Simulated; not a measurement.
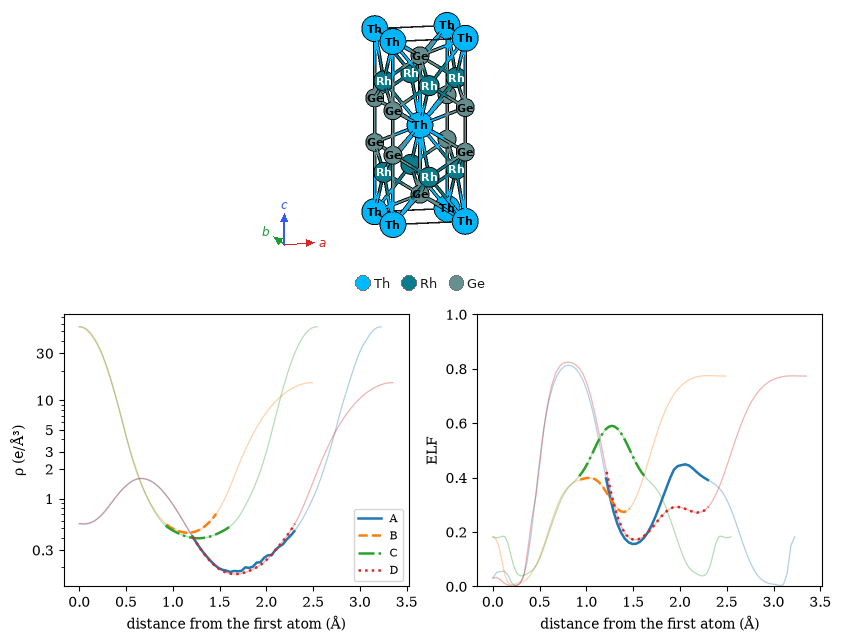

Figure 1: ThGe2Rh2. Valence electron density and electron localisation function along straight lines between neighbouring atoms. Thin, pale parts lie inside the atomic spheres. The structure is drawn too.

Space group I4/mmm; started from the ThCr2Si2 prototype.

These are results of DFT PBE, spin-orbit coupling, plane waves, PAW, not measurements.

Core electrons are frozen (PAW), and the valence fields are smoothed inside the atomic spheres.

Input file:

```
crystal:
  lattice:
    - [-2.0962697542, 2.0962697542, 5.2290250749]
    - [2.0962697542, -2.0962697542, 5.2290250749]
    - [2.0962697542, 2.0962697542, -5.2290250749]
  atoms:
    - { symbol: Th, position: [0.0, 0.0, 0.0] }
    - { symbol: Rh, position: [0.75, 0.25, 0.5] }
    - { symbol: Rh, position: [0.25, 0.75, 0.5] }
    - { symbol: Ge, position: [0.3783908746, 0.3783908746, 0.0] }
    - { symbol: Ge, position: [0.6216091254, 0.6216091254, 0.0] }
basis:
  ecutwfc: 420
  ecutrho_ratio: 4
kpoints:
  mp_grid: { grid: [10, 10, 10] }
hamiltonian:
  xc: pbe
scf:
  occupations: { method: gaussian, width: 0.05 }
output:
  forces: true
  stress: true
  eigenvalues: true
  populations: true
  hubbard: { sites: [{ species: Th, l: f }] }
  dos: { projected: true, de: 0.02 }
  write_density: true
  write_potential: true
  elf: true
  volumetric_format: npy
magnetization:
  noncollinear: true
  spin_orbit: true
```

Run with:

```sh
dft run input.yaml --threads 4 --pin off --max-ram 8192MiB --backend cpu --events-out ev --progress --plain --runs-dir out
```

Below, planes, directions and counts refer to the conventional cell (a = 4.19 Å, b = 4.19 Å, c = 10.46 Å, α = 90.00°, β = 90.00°, γ = 90.00°).

Which curve belongs to which contact (Ge–Ge, Ge–Rh, Th–Ge and Th–Rh)? The first atom named is at distance zero.

Answer. Curve A: Th–Ge (3.23 Å): the density is about 0.18 e/Å³ at the midpoint; the ELF is about 0.20 at the midpoint (no shared electron pair shows on this line). Curve B: Ge–Rh (2.49 Å): ρ at the midpoint is about 0.46 e/Å³; the ELF is about 0.35 at the midpoint (no shared electron pair shows on this line). Curve C: Ge–Ge (2.54 Å): ρ at the midpoint is about 0.4 e/Å³; the ELF reaches about 0.60 near the midpoint. Curve D: Th–Rh (3.35 Å): ρ at the midpoint is about 0.17 e/Å³; the ELF is about 0.20 at the midpoint: no localised pair shows between them.

Run time: the PBE single point with spin-orbit coupling behind this (5 atoms in its input) took 1.9 min of wall time on 4 threads of Arm Neoverse V1, with a peak memory of 1.8 GiB. The host was shared, so the time is rough. The program was a development build.
